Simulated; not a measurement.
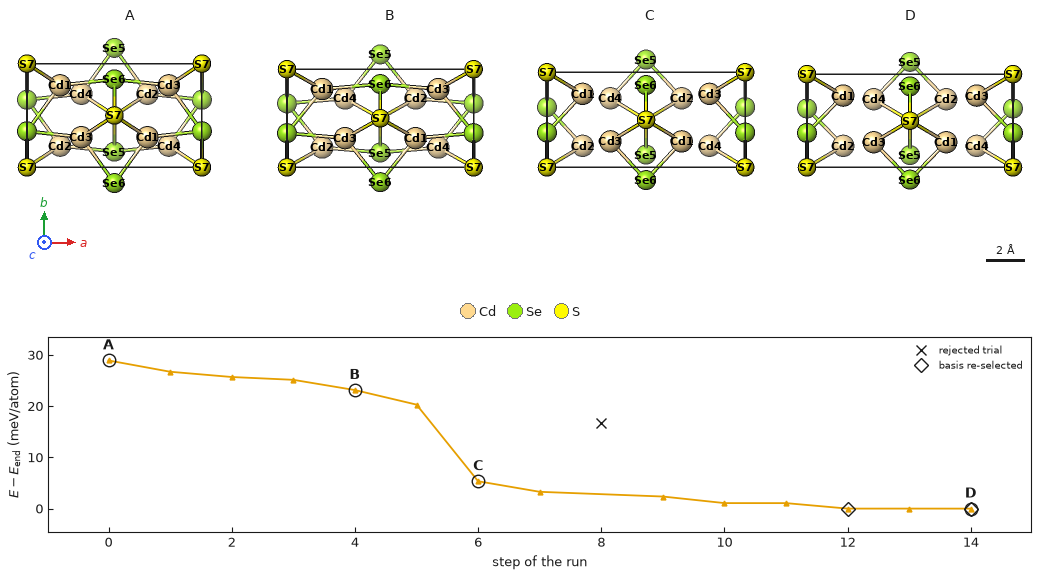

Frames of a relaxation of solid Cd$_{2}$SeS (built on the K2SbAu-63 type type), marked on the history of the run. The picture is a ball-and-stick view of the conventional cell (2 times the calculation's cell), seen along the c axis. Lengths and directions refer to the drawn axes.

The calculation used an electronic-structure code, DFT, r2SCAN+rVV10, plane waves, PAW.

Input
```yaml
crystal:
  lattice:
    - [4.6556787679, -2.7608537772, 0.0]
    - [4.6556787679, 2.7608537772, 0.0]
    - [0.0, 0.0, 7.0285183943]
  atoms:
    - { symbol: Cd, position: [0.3982667622, 0.9797897887, 0.75] }
    - { symbol: Cd, position: [0.9797897887, 0.3982667622, 0.25] }
    - { symbol: Cd, position: [0.0202102113, 0.6017332378, 0.75] }
    - { symbol: Cd, position: [0.6017332378, 0.0202102113, 0.25] }
    - { symbol: Se, position: [0.348479735, 0.651520265, 0.25] }
    - { symbol: Se, position: [0.651520265, 0.348479735, 0.75] }
    - { symbol: S, position: [0.0, 0.0, 0.0] }
    - { symbol: S, position: [0.0, 0.0, 0.5] }
kpoints:
  mp_grid: { grid: [6, 6, 4] }
hamiltonian:
  xc: r2scan
  dispersion: rvv10
scf:
  occupations: { method: fermi_dirac, width: 0.03 }
relax:
  f_tol: 0.01
  cell: {}
  max_steps: 120
```

Command:
```bash
dft run input.yaml --threads 4 --pin off --max-ram 4608MiB --backend cpu --events-out ev --progress --plain --runs-dir out
```

What happens along the run?

Answer. After 11 accepted moves (14 points after the start) the energy has fallen by 28.9 meV per atom. Largest force component: 0.16 eV/Å at the start, 0.0031 eV/Å at the end. Pressure: 1.31 GPa at the start and −0.01 GPa at the end. The line search rejected the trial step at point 8 of the run, counted from 0. At 2 points the geometry stayed and the basis and grid were re-selected for the new cell (energy shift of 1.1 meV per atom at most each time). The largest moves relative to the cell, 0.18 Å, are those of Cd1, Cd2, Cd3 and Cd4. Cd2 goes along [−2 3 0]. Largest moves by element: Cd 0.18 Å, Se 0.10 Å. S stays in place. The volume changes by +2.9 %, with a 9.311 → 10.966 Å (+17.8 %), b 5.522 → 4.963 Å (−10.1 %), c 7.029 → 6.833 Å (−2.8 %). Some distances before and after: Cd1–Se6 2.913 → 3.587 Å, Cd1–Se6 (another image) 3.010 → 2.771 Å, Se5–S7 2.606 → 2.503 Å, Cd1–S7 2.742 → 2.820 Å. Bond angles that change, for instance: Cd1–Se6–Cd3 71.6° → 88.3°, Se5–Cd4–S7 88.1° → 79.3°, Cd1–S8–Cd3 79.9° → 86.4°. The space group stays Cmcm (No. 63). Cost: 3.5 min on 4 threads of AMD EPYC 7B13 (Zen 3), with other jobs on the host, peak memory 1.7 GiB. Energy changes below include the shifts from bases selected anew. From step 0 to 4: Cd atoms move most (0.04 Å), volume +0.5 %, energy −5.8 meV per atom. From step 4 to 6: Cd atoms move most (0.16 Å), volume +0.4 %, energy −17.8 meV per atom. From step 6 to 14: Cd atoms move most (0.05 Å), volume +2.0 %, energy −5.3 meV per atom.
